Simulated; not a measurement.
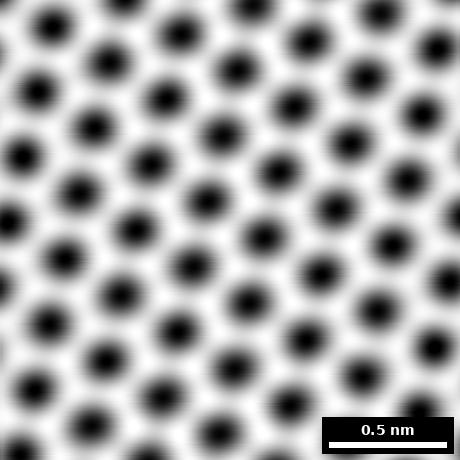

Phase-contrast TEM-like image of GdTl3 (Pm-3m, No. 221) along [110]. Simulated in the weak-phase-object approximation with neutral-atom potentials: 300 kV, Cs = 0.60 mm, defocus −412 Å (negative is underfocus), defocus spread 20 Å, aperture 0.58 1/Å. A slight drift was added. Structure: the input geometry of a calculation.

Question: What point resolution do these settings give, and which lattice spacings pass?

Answer: About 1.7 Å (0.66 |Cs|^(1/4) λ^(3/4) with λ = 0.0197 Å). The spacings that carry visible contrast are {111} at 2.72 Å, {200} at 2.35 Å.

Question: Do the atom columns appear dark or bright, and why?

Answer: Dark. With positive Cs and underfocus sin χ is negative over the pass band, so the strongest columns (Tl) come out darker than the background.

The PBEsol single point behind this (4 atoms in its input) took 13 s of wall time on 4 threads of Arm Neoverse N1, with a peak memory of 0.56 GiB. The host was shared with other jobs. The program was a development build.
